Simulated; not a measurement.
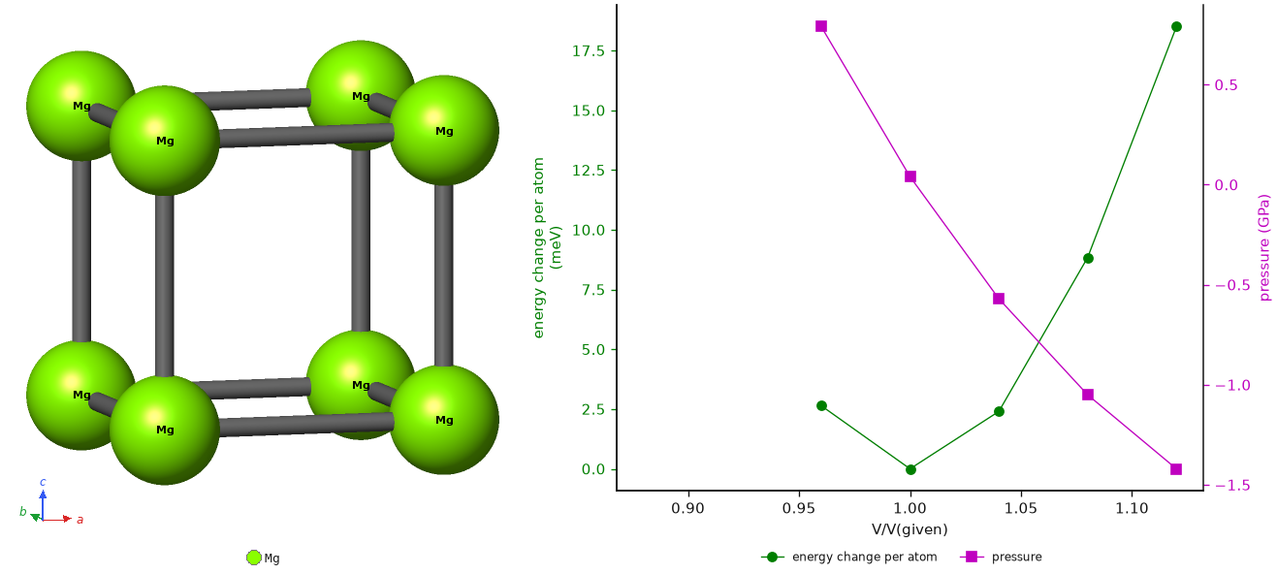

The figure shows the energy change per atom and pressure against V/V(given) for Mg, space group Pm-3m (No. 221). The conventional cell is drawn beside the plot.

Starting cell:
```xyz
1
Lattice="3.0912 0.0000 0.0000 0.0000 3.0912 0.0000 0.0000 0.0000 3.0912" Properties=species:S:1:pos:R:3 pbc="T T T"
Mg    0.0000    0.0000    0.0000
```

Method: plane-wave DFT, scalar-relativistic PAW made under PBE with cores redone for the functional, no dispersion; the given relaxed cell is scaled uniformly, energy at zero smearing counts from the unscaled cell, pressure at the given Fermi-Dirac smearing is positive in compression. Level: BLYP, no spin polarisation.

```json
{"setting": "wave cutoff", "value": "420 eV"}
{"setting": "smearing width", "value": "0.1 eV"}
{"setting": "k mesh", "value": "11×11×11"}
```

V(given) is 29.54 Å³/atom.

The points at V/V(given) 0.88 and 0.92 are left out of the plot. What values does the calculation give there?

| V/V(given) | energy change per atom (meV) | pressure (GPa) |
| --- | --- | --- |
| 0.88 | 28.05 | 2.86 |
| 0.92 | 11.51 | 1.71 |

Time and hardware: 7 timed runs behind this (BLYP equation of state) took 0.42 to 0.62 s of wall time each (median 0.46 s), on 2 threads of Intel Xeon Platinum 8375C (Ice Lake). The hosts were shared with other jobs. The program was a development build.
